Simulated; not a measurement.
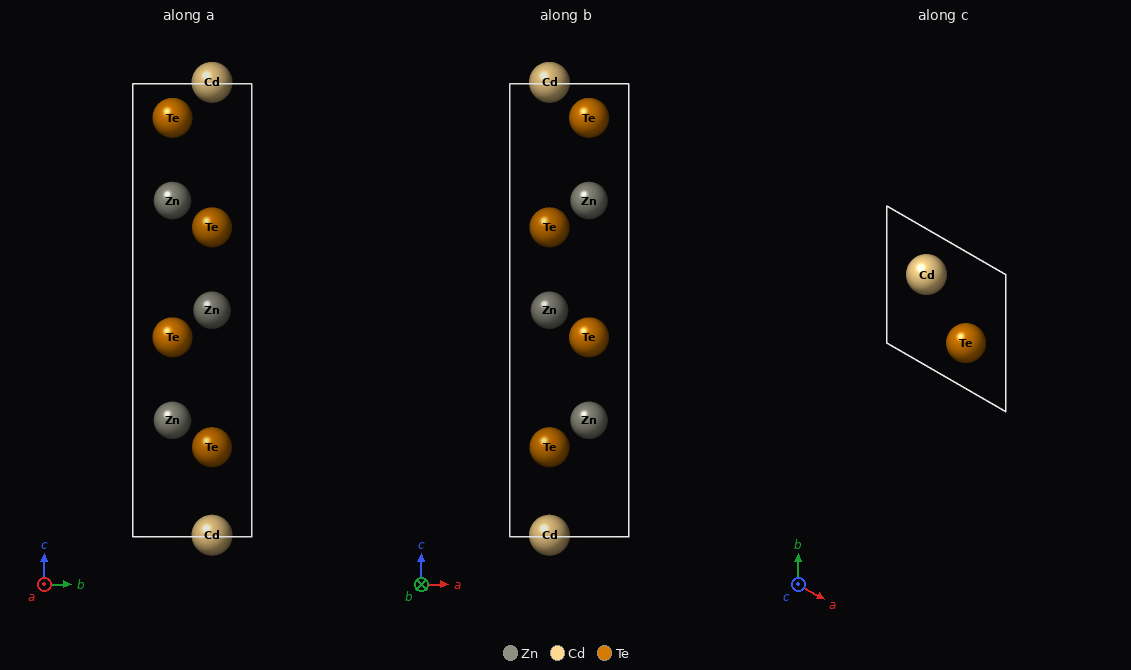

Spheres-only representation of a periodic structure, projected along the a axis, along the b axis and along the c axis. The outline marks the conventional unit cell.

Lattice parameters: a = 4.4319 Å, b = 4.4319 Å, c = 14.6492 Å, α = 90.000°, β = 90.000°, γ = 120.000°.

Q: Set out the cell and atoms as a CIF in P1 with every atom of the cell, with free fractional coordinates to two decimals.

A:
```cif
data_structure
_symmetry_space_group_name_H-M 'P 1'
_symmetry_Int_Tables_number 1
_cell_length_a 4.4319
_cell_length_b 4.4319
_cell_length_c 14.6492
_cell_angle_alpha 90.000
_cell_angle_beta 90.000
_cell_angle_gamma 120.000
_cell_volume 249.18
loop_
_atom_site_label
_atom_site_type_symbol
_atom_site_fract_x
_atom_site_fract_y
_atom_site_fract_z
_atom_site_occupancy
Zn1 Zn 0.3333 0.6667 0.50 1
Zn2 Zn 0.6667 0.3333 0.26 1
Zn3 Zn 0.6667 0.3333 0.74 1
Cd1 Cd 0.3333 0.6667 0.00 1
Te1 Te 0.3333 0.6667 0.20 1
Te2 Te 0.3333 0.6667 0.68 1
Te3 Te 0.6667 0.3333 0.44 1
Te4 Te 0.6667 0.3333 0.93 1
```

The cell started as a structure type filled with these elements by a generator (whether the compound takes this form wasn't checked). Earlier steps of the study, as a rule a relaxation of our own, may have changed the cell and positions, so they can lie some per cent off the listed ones. A calculation with the program used it as input.

Time and hardware: the run behind this (8 atoms in its input, 3 SCF iterations) took 64 s (wall time) on one thread of Intel Xeon 6975P-C (Granite Rapids), with a peak memory of 0.66 GiB. Launch command: `dft run input.yaml --threads 1 --pin off --max-ram 2560MiB --backend cpu --events-out ev --progress --plain --runs-dir out`. The host was shared, and the program was a development build.
